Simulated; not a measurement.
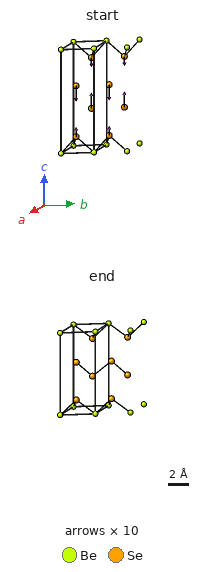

The structure of crystalline BeSe4 (a generated structure, set up in P-3m1) (coarse preliminary run) before (top) and after (bottom) a relaxation, at one scale. The purple arrows give the displacements (the part carried along by the change of the cell is left out), 10 times their true length.

Style: ball-and-stick. Shown: the cell of the calculation, repeated 1 × 2 × 1 with one cell outlined, slightly off an axis.

Computed with an electronic-structure code, DFT PBE, scalar-relativistic, plane waves, PAW. (plane-wave cutoff 420 eV; k-point mesh 6 × 6 × 2; occupations gaussian; smearing width 0.1 eV; no spin polarisation; cell and atoms relaxed; force threshold 0.04 eV/Å; at most 70 steps)

### Summarise the run.

The largest moves relative to the cell, 0.17 Å, are those of Se atoms. Be stays in place. Cell: a = b 3.382 → 3.596 Å (+6.3 %), c 10.874 → 8.600 Å (−20.9 %). Volume −10.6 %. Near-neighbour distances that change, for instance: Se–Se 3.315 → 2.739 Å, Be–Se 2.437 → 2.426 Å. New near contacts form, among them: Se–Se (3.32 → 2.74 Å). Bond angles that change, for instance: Be–Se–Be 87.9° → 95.7°, Se–Be–Se 87.9° → 95.7°, Se–Be–Se 92.1° → 84.3°. The space group stays P-3m1 (No. 164). After 9 accepted moves (11 points after the start) the energy has fallen by 1.533 eV per cell of the calculation. Largest force component: 0.61 eV/Å at the start, 0.017 eV/Å at the end. Pressure: −6.43 GPa at the start and 0.01 GPa at the end. The line search rejected the trial step at point 3 of the run, counted from 0. The SCF was repeated once at an unchanged geometry on a basis and grid sized afresh for the cell, which shifted the energy by 0.4 meV per cell of the calculation at most. The run took 78 s on 1 thread of Arm Neoverse N1 (shared host), peak memory 0.38 GiB.

Limits of the set-up: without a dispersion correction the spacing of layers or molecules that only dispersion holds together is unreliable.
